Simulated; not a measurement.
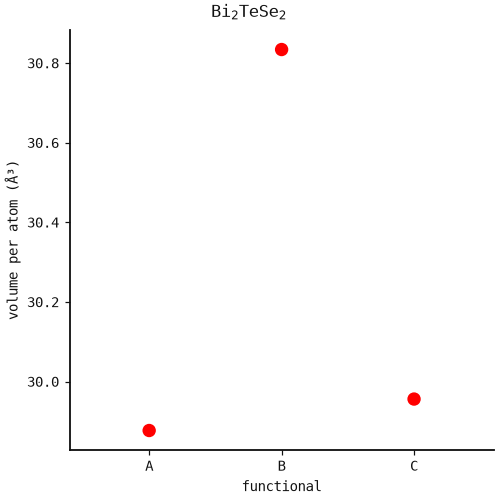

The figure shows the volume per atom by functional for Bi₂TeSe₂. The labels are replaced by letters. In alphabetical order the cases are: PBE-D3(BJ); PBE-D4; r2SCAN+rVV10.

Method: relaxed lattice of one prototype by several density functionals, zero stress, symmetry kept, spin-unpolarised plane waves. All runs: no spin-orbit coupling.

| setting | value |
| --- | --- |
| prototype | tetradymite |
| atoms in cell | 5 |
| periodic directions | 3 |

### Which letter stands for which functional?

A: PBE-D4 (29.9 Å³); B: r2SCAN+rVV10 (30.8 Å³); C: PBE-D3(BJ) (30.0 Å³).

Run times: 3 timed runs behind this (inputs of 5 atoms) took 21 s to 1.7 min of wall time each, on 4 threads of Arm Neoverse N1. The hosts were shared, and the program was a development build.
